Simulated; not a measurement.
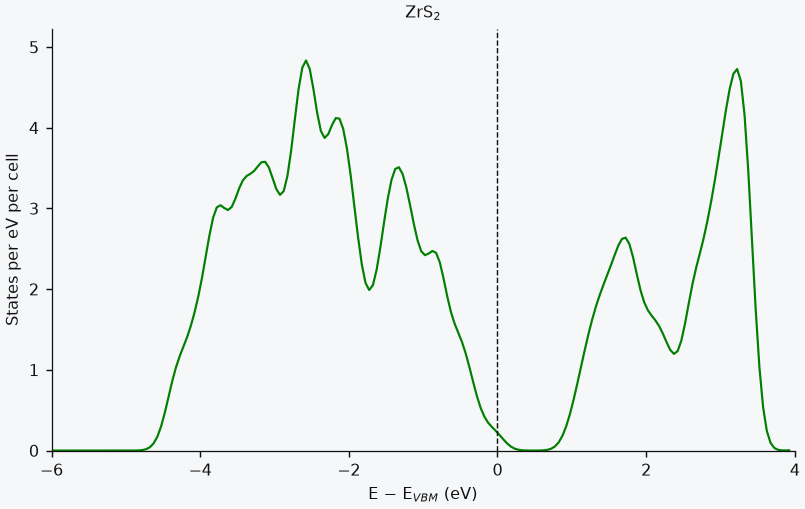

Density of states. Energies are counted from the top of the valence band. The curve is built from the levels of the k mesh with Gaussians 0.3 eV wide, which also blur the band edges.

System: ZrS₂, space group P-3m1, 3 atoms in the cell, 1T (CdI2) bulk type, hydrostatic strain +0.5%.

DFT, PBE, plane waves, PAW, no spin polarisation, 12×12×4 k mesh, 420 eV cutoff, Fermi-Dirac smearing of 0.02 eV.

Q: Is there a gap at the Fermi level, and how wide?

A: There is a gap; over the k points computed it is 0.93 eV (indirect; the smallest direct gap is 1.50 eV).

Q: How wide is the upper valence band?

A: The upper group of valence states starts about 4.5 eV under the valence-band top, with a gap beneath it; it holds about 12 electrons a cell.

Q: Where is the tallest peak of the filled states in the window?

A: Within the window shown, the tallest peak of the filled states lies 2.6 eV under the valence-band top, at about 4.8 states per eV and cell.

Cost: the PBE single point behind this (3 atoms in its input) took 3.5 s on 2 threads (processor not recorded). The program was a development build.
